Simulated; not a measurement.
**Pt: a changed input and its effect**

System: Pt (Im-3m, 1 atom in the cell).
Method of run A: DFT PBE, spin-orbit coupling, plane waves, PAW.

The structure was made by a generator; it need not be a known phase. Text and figures count atoms from 1; the logs count them from 0 in places.

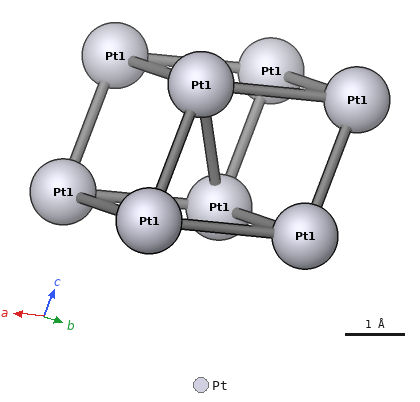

**Figure 1.** The input geometry (ball-and-stick view of the cell of the calculation, seen at an oblique angle; atoms are numbered from 1 in the order of the input). Near neighbours in the crystal (not all of them lie inside the picture): Pt has 8 Pt at 2.75 Å.

**Input, run A**
```yaml
crystal:
  lattice:
    - [-1.5854895616, 1.5854895616, 1.5854895616]
    - [1.5854895616, -1.5854895616, 1.5854895616]
    - [1.5854895616, 1.5854895616, -1.5854895616]
  atoms:
    - { symbol: Pt, position: [0.0, 0.0, 0.0] }
basis:
  ecutwfc: 600
  ecutrho_ratio: 5
kpoints:
  mp_grid: { grid: [18, 18, 18] }
hamiltonian:
  xc: pbe
scf:
  occupations: { method: gaussian, width: 0.05 }
output:
  forces: true
  stress: true
  eigenvalues: true
  populations: true
magnetization:
  noncollinear: true
  spin_orbit: true
```

Hardware: 4 threads of an x86-64 CPU, shared host.

**Output, shortened to warnings, some set-up lines, iterations and results (run A)**
```
Basis set: ecut = 600 eV, 555 PW (Γ), exchange–correlation on 50×50×50 points (8 copies of the dense FFT grid, shifted against one another)
Symmetry: 48 space group operations + 48 with time reversal
k-points: 195 of 5832
Initial density: superposition of atomic densities (chi_scale 0.1, normalization cell)
[...]
SCF iter   1: F=—  HF=-12557.878244 eV  |F-HF|=—  |Δ(HF+E_count)|=         —  Δρ=8.79e-2  dr2=1.07e0  dr2_m=0.00e0 (ungated)  ethr=3.10e-3  |M|=0.00e0 ∫|m|=0.00e0 μB  …
SCF iter   2: F=—  HF=-12557.582406 eV  |F-HF|=—  |Δ(HF+E_count)|=   2.96e-1  Δρ=3.91e-2  dr2=1.39e-1  dr2_m=0.00e0 (ungated)  ethr=3.10e-3  |M|=0.00e0 ∫|m|=0.00e0 μB  …
SCF iter   3: F=—  HF=-12557.546905 eV  |F-HF|=—  |Δ(HF+E_count)|=   3.55e-2  Δρ=1.54e-2  dr2=9.49e-3  dr2_m=0.00e0 (ungated)  ethr=7.74e-4  |M|=0.00e0 ∫|m|=0.00e0 μB  …
SCF iter   4: F=—  HF=-12557.544930 eV  |F-HF|=—  |Δ(HF+E_count)|=   1.97e-3  Δρ=9.52e-4  dr2=1.07e-4  dr2_m=0.00e0 (ungated)  ethr=5.27e-5  |M|=0.00e0 ∫|m|=0.00e0 μB  …
SCF iter   5: F=—  HF=-12557.544911 eV  |F-HF|=—  |Δ(HF+E_count)|=   1.87e-5  Δρ=1.51e-4  dr2=8.04e-7  dr2_m=0.00e0 (ungated)  ethr=5.94e-7  |M|=0.00e0 ∫|m|=0.00e0 μB  …
SCF iter   6: F=—  HF=-12557.544910 eV  |F-HF|=—  |Δ(HF+E_count)|=   1.74e-6  Δρ=7.63e-6  dr2=2.80e-9  dr2_m=0.00e0 (ungated)  ethr=5.56e-10  |M|=0.00e0 ∫|m|=0.00e0 μB  …
SCF iter   7: F=-12557.544910 eV  HF=-12557.544910 eV  |F-HF|=4.18e-11  |Δ(HF+E_count)|=  3.22e-10  Δρ=1.36e-6  dr2=7.74e-11  dr2_m=0.00e0 (ungated)  ethr=1.56e-11  …
SCF 1 converged in 7 iterations: F = -12557.544910 eV  dr2 = 7.74e-11
SCF converged after 7 iterations
Magnetization: |M| = 0.0000 μB,  M = (+0.0000, +0.0000, +0.0000) μB
Absolute magnetization: 0.0000 μB (∫|m|)
  site 0: m = (+0.0000, +0.0000, +0.0000) μB, |m| = 0.0000 μB  (R = 1.13 Å)
Free energy (F): -12557.544910 eV
Harris-Foulkes:  -12557.544910 eV  (|F-HF|=4.18e-11)
Internal energy: -12557.543666 eV  (E = F + TS)
E sigma→0 (E₀):  -12557.544288 eV
Entropy (-TS):   -0.001243 eV (-1.243 meV/atom)
Fermi energy:    21.636374 eV
--- Per-component energies (eV) ---
  E_band       = -158.584303
  E_kinetic    = 636.643155
  E_local      = -1529.216627  (includes V_loc(G=0)·N_el)
  E_nonlocal   = 188.183493
  E_hartree    = 565.880487
  E_xc         = -261.527381
  E_vxc        = -302.538542  (∫ρ·V_xc dr)
  E_paw        = -9480.291232  (= ΣΔE_a)
  E_vpaw       = -283.416560  (= ΣTr[D̂ρ^β])
  E_aug_tail   = 0.000040  (compensation charges beyond the density's cutoff)
  E_ewald      = -2677.215602
  E_smearing   = -0.001243  (= −TS)
  E_closure    = 0.000000  (closes the sum)
  Σ components = -12557.544910   (vs F -12557.544910, Δ=0.00e0)
--- Forces (eV/Å), atoms counted from 1 ---
  atom   1  Pt     0.00000000    -0.00000000    -0.00000000
  max |Σ_I F_I| component: 1.12e-30 eV/Å
--- Stress (GPa, compression-positive) ---
       -1.448983       0.000000       0.000000
        0.000000      -1.448983       0.000000
       -0.000000      -0.000000      -1.448983
  P = ⅓ Tr σ = -1.4490 GPa (-14.490 kbar)
--- Löwdin populations: 1 site ---
  site symbol       q [e]
     0     Pt     17.8448
  spilling = 0.008622 (of n_electrons = 18.000000)
```

The input of run B differs as follows (lines with − go, lines with + come):
```diff
-    - [-1.5854895616, 1.5854895616, 1.5854895616]
-    - [1.5854895616, -1.5854895616, 1.5854895616]
-    - [1.5854895616, 1.5854895616, -1.5854895616]
+    - [-1.5821898919, 1.5821898919, 1.5821898919]
+    - [1.5821898919, -1.5821898919, 1.5821898919]
+    - [1.5821898919, 1.5821898919, -1.5821898919]
```

What does this change do to the results?

With the same functional and potentials, run B lies 0.45 meV per atom lower. The pressure goes from −1.45 to 0.00 GPa. The volume per atom goes from 15.94 to 15.84 Å³. The cell is scaled evenly with the atoms at fixed fractional positions, so −ΔP/Δ ln V estimates the bulk modulus midway between the two volumes: about 230 GPa. The SCF takes 6 iterations against 7. The plane waves at Γ go from 555 to 531.

**Output, shortened to warnings, some set-up lines, iterations and results (run B)**
```
Basis set: ecut = 600 eV, 531 PW (Γ), exchange–correlation on 50×50×50 points (8 copies of the dense FFT grid, shifted against one another)
Symmetry: 48 space group operations + 48 with time reversal
k-points: 195 of 5832
Initial density: superposition of atomic densities (chi_scale 0.1, normalization cell)
[...]
SCF iter   1: F=—  HF=-12557.877451 eV  |F-HF|=—  |Δ(HF+E_count)|=         —  Δρ=8.81e-2  dr2=1.07e0  dr2_m=0.00e0 (ungated)  ethr=3.10e-3  |M|=0.00e0 ∫|m|=0.00e0 μB  …
SCF iter   2: F=—  HF=-12557.583237 eV  |F-HF|=—  |Δ(HF+E_count)|=   2.94e-1  Δρ=3.94e-2  dr2=1.40e-1  dr2_m=0.00e0 (ungated)  ethr=3.10e-3  |M|=0.00e0 ∫|m|=0.00e0 μB  …
SCF iter   3: F=—  HF=-12557.547357 eV  |F-HF|=—  |Δ(HF+E_count)|=   3.59e-2  Δρ=1.54e-2  dr2=9.46e-3  dr2_m=0.00e0 (ungated)  ethr=7.78e-4  |M|=0.00e0 ∫|m|=0.00e0 μB  …
SCF iter   4: F=—  HF=-12557.545381 eV  |F-HF|=—  |Δ(HF+E_count)|=   1.98e-3  Δρ=9.27e-4  dr2=9.80e-5  dr2_m=0.00e0 (ungated)  ethr=5.25e-5  |M|=0.00e0 ∫|m|=0.00e0 μB  …
SCF iter   5: F=—  HF=-12557.545362 eV  |F-HF|=—  |Δ(HF+E_count)|=   1.89e-5  Δρ=1.47e-4  dr2=7.85e-7  dr2_m=0.00e0 (ungated)  ethr=5.44e-7  |M|=0.00e0 ∫|m|=0.00e0 μB  …
SCF iter   6: F=-12557.545362 eV  HF=-12557.545362 eV  |F-HF|=1.48e-9  |Δ(HF+E_count)|=   5.76e-7  Δρ=7.82e-6  dr2=3.89e-9  dr2_m=0.00e0 (ungated)  ethr=5.56e-10  |M|=0.00e0 …
SCF 1 converged in 6 iterations: F = -12557.545362 eV  dr2 = 3.89e-9
SCF converged after 6 iterations
Magnetization: |M| = 0.0000 μB,  M = (+0.0000, +0.0000, +0.0000) μB
Absolute magnetization: 0.0000 μB (∫|m|)
  site 0: m = (+0.0000, +0.0000, +0.0000) μB, |m| = 0.0000 μB  (R = 1.13 Å)
Free energy (F): -12557.545362 eV
Harris-Foulkes:  -12557.545362 eV  (|F-HF|=1.48e-9)
Internal energy: -12557.544110 eV  (E = F + TS)
E sigma→0 (E₀):  -12557.544736 eV
Entropy (-TS):   -0.001252 eV (-1.252 meV/atom)
Fermi energy:    21.816547 eV
--- Per-component energies (eV) ---
  E_band       = -155.771992
  E_kinetic    = 636.862264
  E_local      = -1521.006832  (includes V_loc(G=0)·N_el)
  E_nonlocal   = 188.174543
  E_hartree    = 563.150278
  E_xc         = -261.619885
  E_vxc        = -302.664565  (∫ρ·V_xc dr)
  E_paw        = -9480.305562  (= ΣΔE_a)
  E_vpaw       = -283.440044  (= ΣTr[D̂ρ^β])
  E_aug_tail   = 0.000041  (compensation charges beyond the density's cutoff)
  E_ewald      = -2682.798956
  E_smearing   = -0.001252  (= −TS)
  E_closure    = -0.000000  (closes the sum)
  Σ components = -12557.545362   (vs F -12557.545362, Δ=0.00e0)
--- Forces (eV/Å), atoms counted from 1 ---
  atom   1  Pt    -0.00000000    -0.00000000     0.00000000
  max |Σ_I F_I| component: 4.27e-30 eV/Å
--- Stress (GPa, compression-positive) ---
       -0.001282      -0.000000      -0.000000
        0.000000      -0.001282      -0.000000
        0.000000      -0.000000      -0.001282
  P = ⅓ Tr σ = -0.0013 GPa (-0.013 kbar)
--- Löwdin populations: 1 site ---
  site symbol       q [e]
     0     Pt     17.8442
  spilling = 0.008658 (of n_electrons = 18.000000)
```

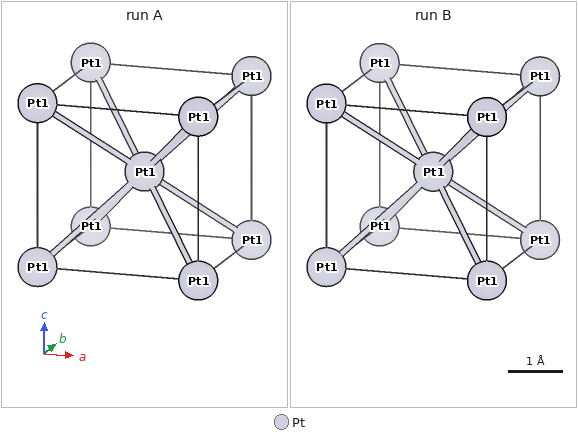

**Figure 2.** The two input geometries at one scale (ball-and-stick view of the cell 2 times as large as that of the calculation, set on its symmetry axes, seen slightly off an axis). No atom moves by more than 0.005 Å relative to the cell. Cell: a = b = c 3.171 → 3.164 Å (−0.2 %). Volume −0.6 %. Among the contacts that change: Pt1–Pt1 2.746 → 2.740 Å.

**The two runs side by side**

| quantity | run A | run B |
| --- | --- | --- |
| outcome | converged | converged |
| free energy per atom (eV) | −12557.5449 | −12557.5454 |
| energy per atom, smearing taken to zero (eV) | −12557.5443 | −12557.5447 |
| gap on the mesh (eV) | 0.00 | 0.00 |
| net moment of the cell (μB) | 0.00 | 0.00 |
| absolute moment of the cell (μB) | 0.00 | 0.00 |
| pressure (GPa) | −1.45 | 0.00 |
| volume per atom (Å³) | 15.94 | 15.84 |
| largest force (eV/Å) | 0.000 | 0.000 |
| SCF iterations | 7 | 6 |
| irreducible k-points | 195 | 195 |
| plane waves at Γ | 555 | 531 |
| wall time (shared host) | 5.9 s | 5.1 s |
